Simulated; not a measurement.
**AgO₃: density, localisation and related maps**

The calculation's input:

```
crystal:
  lattice:
    - [3.5434499347, 0.0, 0.0]
    - [0.0, 3.5434499347, 0.0]
    - [0.0, 0.0, 3.5434499347]
  atoms:
    - { symbol: Ag, position: [0.0, 0.0, 0.0], spin: 0.57 }
    - { symbol: O, position: [0.0, 0.5, 0.5], spin: 1.65 }
    - { symbol: O, position: [0.5, 0.0, 0.5], spin: 1.65 }
    - { symbol: O, position: [0.5, 0.5, 0.0], spin: 1.65 }
basis:
  ecutwfc: 420
kpoints:
  mp_grid: { grid: [14, 14, 14] }
hamiltonian:
  xc: pbe
scf:
  occupations: { method: gaussian, width: 0.1 }
output:
  forces: true
  stress: true
  eigenvalues: true
  populations: true
  write_density: true
  write_potential: true
  elf: true
  volumetric_format: npy
magnetization:
  spin_polarized: true
relax:
  adjacent_minimum: "off"
  f_tol: 0.01
  max_steps: 80
  cell: { stress_tol: 0.05 }
```

Launched as:

```sh
dft run input.yaml --threads 1 --pin off --max-ram 2048MiB --backend cpu --events-out ev --progress --plain --runs-dir out
```

Below, planes, directions and counts refer to the conventional cell (a = 3.54 Å, b = 3.54 Å, c = 3.54 Å, α = 90.00°, β = 90.00°, γ = 90.00°).

The fields are those of the relaxed geometry.

Space group Pm-3m; a structure generated by program, which may or may not match a known phase; spin-polarised.

Computed with DFT PBE, scalar-relativistic, plane waves, PAW.

The density is the valence pseudo-density of a PAW calculation; it isn't the true density close to the nuclei.

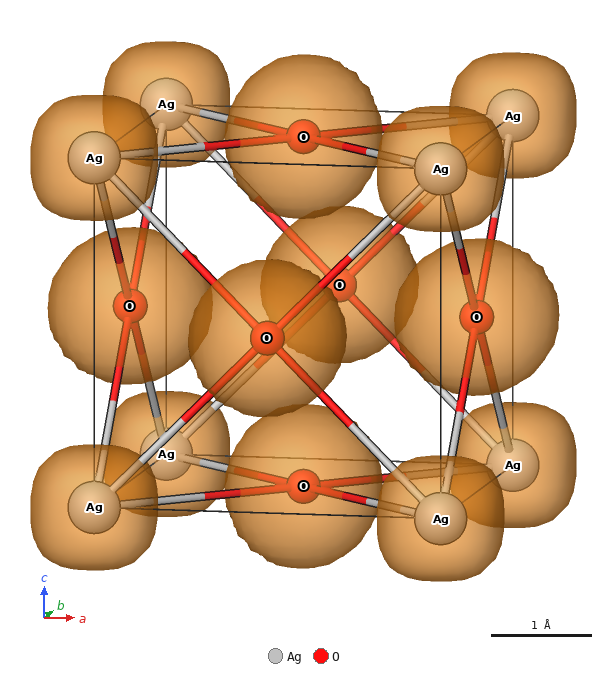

Figure 1. Isosurface of the spin density (up minus down) at +0.15 e/Å³ (orange), seen slightly off an axis. Sticks mark near contacts.

**Describe the spin distribution.**

The largest spin moments sit on Ag: +0.5 μB; O: +1.5 μB (×3) in one cell of 4 atoms: parallel main moments (a ferromagnetic arrangement) in this solution. The cell of the calculation (4 atoms) carries 5.0 μB of net spin moment.

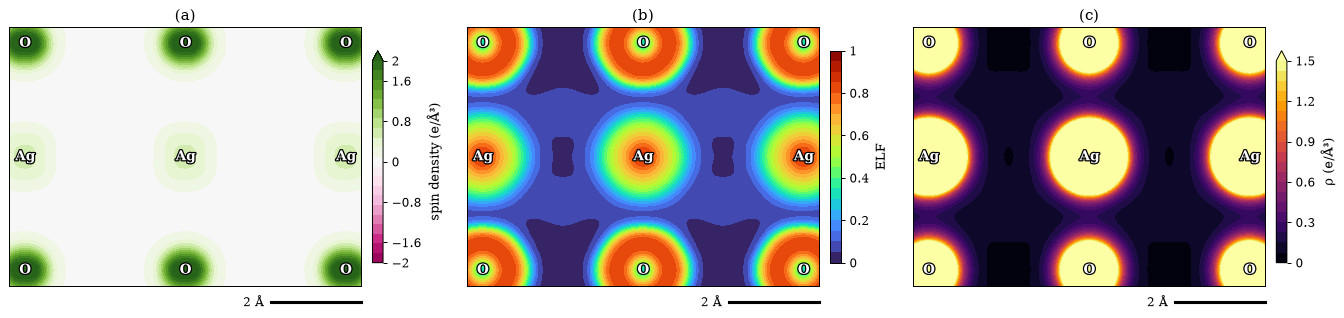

Figure 2. (a) magnetisation density (up minus down); (b) electron localisation function; (c) valence pseudo-density on the (101) plane of the conventional cell.

**Read the bonding off the picture.**

- The plane passes through Ag and O nuclei.
- Ag–O (2.51 Å): ρ is about 0.25 e/Å³ halfway; the ELF is about 0.10 at the midpoint (no localised pair shows between them).
- Between the atoms the lowest density in this plane is 0.04 e/Å³.
- The features right at Ag lie inside the PAW spheres, where the map follows smoothed inner orbitals and isn't to be read closely.

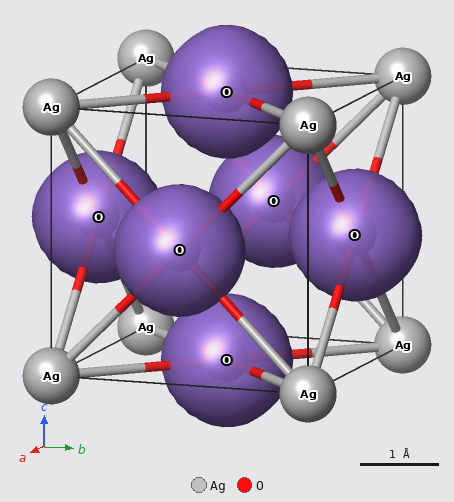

Figure 3. Isosurface of the ELF at 0.65 (purple), seen slightly off an axis. Core shells and regions of very low density are left out. Sticks mark near contacts.

**Identify the bonds, lone pairs and shells in this picture.**

The surface consists of three regions wrapped around O (the valence shell of each), counted in one cell of 4 atoms. Regions shared between cells count once.

**Does the calculation give a band gap?**

It is metallic or semimetallic at this level of theory: no gap opens.

Time and hardware: the PBE cell relaxation behind this (4 atoms in its input) took 39 s (wall time) on one thread of Arm Neoverse V2, with a peak memory of 0.45 GiB. The host was shared, so the time is rough. The program was a development build.
